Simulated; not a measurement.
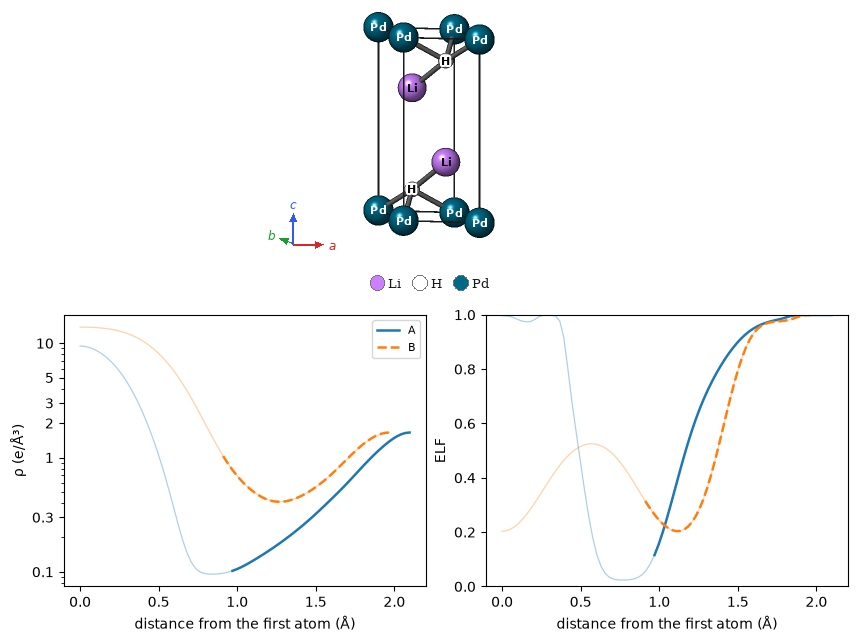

Figure. Li₂H₂Pd. Valence pseudo-density and ELF along straight lines between neighbouring atoms. Thin, pale parts lie inside the atomic spheres. The structure is drawn too.

Space group P-3m1; started from the YAl2Si2_164 prototype, which need not be the ambient phase.

All numbers below come from DFT PBE, scalar-relativistic, plane waves, PAW.

Core electrons are frozen (PAW), and the valence fields are smoothed inside the atomic spheres.

Input file:

```
crystal:
  lattice:
    - [2.9665464271, 0.0, 0.0]
    - [-1.4832732136, 2.5691045674, 0.0]
    - [0.0, 0.0, 6.9909582164]
  atoms:
    - { symbol: Li, position: [0.3333333333, 0.6666666667, 0.688663267] }
    - { symbol: Li, position: [0.6666666667, 0.3333333333, 0.311336733] }
    - { symbol: H, position: [0.3333333333, 0.6666666667, 0.139576764] }
    - { symbol: H, position: [0.6666666667, 0.3333333333, 0.860423236] }
    - { symbol: Pd, position: [0.0, 0.0, 0.0] }
basis:
  ecutwfc: 420
kpoints:
  mp_grid: { grid: [12, 12, 6] }
hamiltonian:
  xc: pbe
scf:
  occupations: { method: gaussian, width: 0.1 }
output:
  forces: true
  stress: true
  eigenvalues: true
  write_density: true
  write_potential: true
  elf: true
  volumetric_format: npy
relax:
  adjacent_minimum: "off"
  f_tol: 0.01
  max_steps: 80
  cell: { stress_tol: 0.05 }
```

Run with:

```sh
dft run input.yaml --threads 1 --pin off --max-ram 2560MiB --backend cpu --events-out ev --progress --plain --runs-dir out
```

Below, planes, directions and counts refer to the conventional cell (a = 2.96 Å, b = 2.96 Å, c = 7.09 Å, α = 90.00°, β = 90.00°, γ = 120.00°).

The fields are those of the run's last geometry, not of the input's.

> Which curve belongs to which contact (Li–H and Pd–H)? The first atom named is at distance zero.

Curve A: Li–H (2.10 Å): ρ at the midpoint is about 0.11 e/Å³; the ELF climbs to about 1 towards the hydrogen. Curve B: Pd–H (1.97 Å): the density is about 0.73 e/Å³ at the midpoint; the ELF climbs to about 1 towards the hydrogen.

Timing: the PBE cell relaxation behind this (5 atoms in its input) took 40 s on one thread of Arm Neoverse V1, with a peak memory of 0.38 GiB. The host was shared with other jobs. The program was a development build.
